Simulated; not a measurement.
Consider Al4Ni3Pt.

Input

```
crystal:
  lattice:
    - [5.9709902749, 0.0, 0.0]
    - [0.0, 5.9709902749, 0.0]
    - [0.0, 0.0, 2.8720750674]
  atoms:
    - { symbol: Al, position: [0.2395832518, 0.2395832518, 0.5] }
    - { symbol: Al, position: [0.2395832518, 0.7604167482, 0.5] }
    - { symbol: Al, position: [0.7604167482, 0.2395832518, 0.5] }
    - { symbol: Al, position: [0.7604167482, 0.7604167482, 0.5] }
    - { symbol: Ni, position: [0.0, 0.0, 0.0] }
    - { symbol: Ni, position: [0.0, 0.5, 0.0] }
    - { symbol: Ni, position: [0.5, 0.0, 0.0] }
    - { symbol: Pt, position: [0.5, 0.5, 0.0] }
basis:
  ecutwfc: 420
kpoints:
  mp_grid: { grid: [6, 6, 14] }
hamiltonian:
  xc: pbe
scf:
  occupations: { method: gaussian, width: 0.1 }
output:
  forces: true
  stress: true
  eigenvalues: true
  write_density: true
  write_potential: true
  elf: true
  volumetric_format: npy
relax:
  adjacent_minimum: "off"
  f_tol: 0.01
  max_steps: 80
  cell: { stress_tol: 0.05 }
```

Command:

```sh
dft run input.yaml --threads 1 --pin off --max-ram 2560MiB --backend cpu --events-out ev --progress --plain --runs-dir out
```

Below, planes, directions and counts refer to the conventional cell (a = 5.88 Å, b = 5.88 Å, c = 2.97 Å, α = 90.00°, β = 90.00°, γ = 90.00°).

The fields are those of the run's last geometry, not of the input's.

Space group P4/mmm; a structure generated by program, which may or may not match a known phase; computed without spin polarisation.

Level of theory: DFT PBE, scalar-relativistic, plane waves, PAW.

What will maps of the valence pseudo-density and electron localisation function show?

Answer. Al–Ni (2.49 Å): ρ is about 0.31 e/Å³ halfway; the ELF is about 0.40 at the midpoint.
Al–Pt (2.62 Å): ρ is about 0.38 e/Å³ halfway; the ELF is about 0.40 at the midpoint.
Pt–Pt (2.97 Å): the density is about 0.3 e/Å³ at the midpoint; the ELF is about 0.25 at the midpoint: no shared electron pair shows on this line.

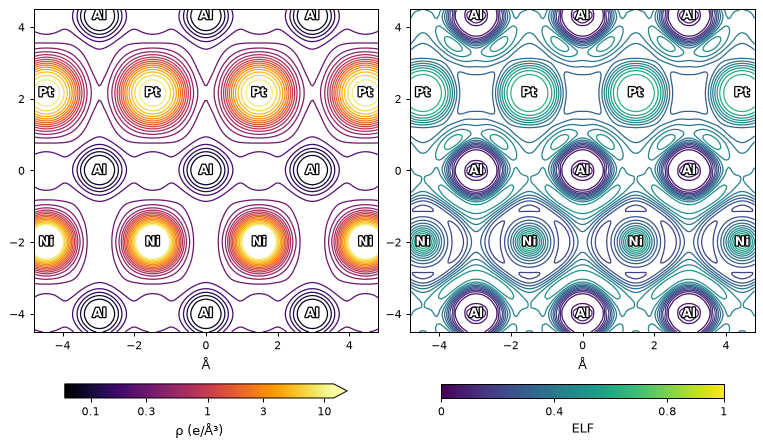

Computed valence pseudo-density and electron localisation function on the (11̄0) plane of the conventional cell, in this order. 

Core electrons are frozen (PAW), and the valence fields are smoothed inside the atomic spheres.

Cost: the PBE cell relaxation behind this (8 atoms in its input) needed 6.4 min on one thread of Intel Xeon at 2.5 GHz (Skylake/Cascade Lake), with a peak memory of 0.62 GiB. The host was shared with other jobs. The program was a development build.
